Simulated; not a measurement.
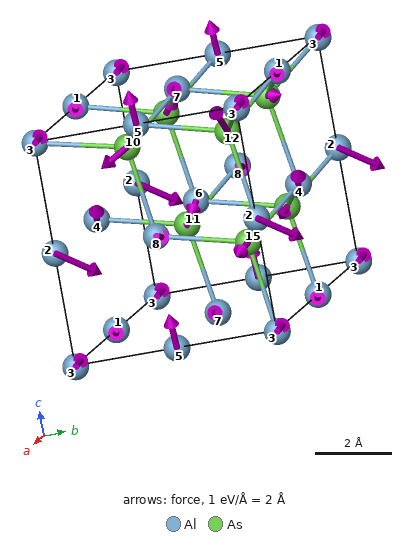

Starting geometry of crystalline Al₈As₇ (a generated structure, set up in P1) (coarse preliminary run) with the computed forces as purple arrows. A ball-and-stick model of the cell of the calculation, reduced to other axes (origin shifted), seen slightly off an axis. Lengths and directions refer to the drawn axes.

Case: 1 of 8 As atoms taken out at random.

Level of theory: DFT PBE, scalar-relativistic, plane waves, PAW.

Input
```yaml
crystal:
  lattice:
    - [5.7276132199, -5.7276132199, 0.0]
    - [5.7276132199, 0.0, 5.7276132199]
    - [0.0, -5.7276132199, 5.7276132199]
  atoms:
    - { symbol: Al, position: [0.9999673542, 0.4963179982, 0.0040117378] }
    - { symbol: Al, position: [0.9986950742, 0.4964251434, 0.5038794281] }
    - { symbol: Al, position: [0.0004877879, 0.9968764366, 0.9974910951] }
    - { symbol: Al, position: [0.00063934, 0.0058508622, 0.4967756177] }
    - { symbol: Al, position: [0.4999686656, 0.5029923834, 7.69958e-05] }
    - { symbol: Al, position: [0.4965335697, 0.4995606906, 0.502640987] }
    - { symbol: Al, position: [0.5030803266, 0.9960490652, 0.0016676236] }
    - { symbol: Al, position: [0.4985405626, 0.0022807257, 0.5008202306] }
    - { symbol: As, position: [0.3722605078, 0.3777779893, 0.874532681] }
    - { symbol: As, position: [0.3789989636, 0.8724168109, 0.8781660595] }
    - { symbol: As, position: [0.3757247376, 0.8737846954, 0.3760243139] }
    - { symbol: As, position: [0.8759267546, 0.3822201951, 0.870838843] }
    - { symbol: As, position: [0.8727689241, 0.3744698584, 0.3785222236] }
    - { symbol: As, position: [0.873600937, 0.8756865758, 0.873265482] }
    - { symbol: As, position: [0.8765561125, 0.8802612843, 0.3745017803] }
  symmetry: { detect: false }
basis:
  ecutwfc: 420
kpoints:
  mp_grid: { grid: [2, 2, 2], shift: [0.5, 0.5, 0.5] }
hamiltonian:
  xc: pbe
scf:
  occupations: { method: gaussian, width: 0.1 }
  lower_state_search: "off"
output:
  forces: true
  stress: true
  eigenvalues: true
relax:
  adjacent_minimum: "off"
  f_tol: 0.04
  max_steps: 50
  cell: { stress_tol: 0.3 }
```

Launched with:
```bash
dft run input.yaml --threads 4 --pin off --max-ram 9216MiB --backend cpu --events-out ev --progress --plain --runs-dir out
```

Q: Is this structure relaxed? If not, where do the atoms go?

A: It isn't relaxed: the largest force vector, on Al2, is 0.77 eV/Å. The final displacements follow the starting forces only in part (cosine between the two patterns 0.37). The atom that moves furthest relative to the cell is Al6 (0.49 Å along [−3 1 1]). Largest moves by element: Al 0.49 Å, As 0.15 Å. Cell: a 8.100 → 7.999 Å (−1.2 %), b 8.100 → 8.005 Å (−1.2 %), c 8.100 → 8.007 Å (−1.2 %). Volume −3.6 %. Near-neighbour distances that change, for instance: Al2–As12 2.428 → 2.544 Å, Al3–As12 2.549 → 2.450 Å, Al5–As10 2.443 → 2.541 Å, Al6–As13 2.488 → 2.413 Å. Bond angles that change, for instance: Al2–As15–Al8 107.9° → 124.7°, Al5–As10–Al8 109.9° → 124.6°, As9–Al6–As11 109.4° → 118.2°. The space group, which depends on the tolerance, stays P1 (No. 1). After 8 accepted moves (9 points after the start) the energy has fallen by 21.3 meV per atom. The largest force component goes from 0.76 to 0.017 eV/Å. Pressure: −0.80 GPa at the start and 0.00 GPa at the end. The SCF was repeated once at an unchanged geometry on a basis and grid sized afresh for the cell, which shifted the energy by 0.1 meV per atom at most. The run took 63 s on 4 threads of Intel(R) Xeon(R) Processor @ 2.70GHz, with other jobs on the host, peak memory 0.92 GiB.

Limits of the set-up: the k-point mesh may be coarse for a cell with partly filled bands.
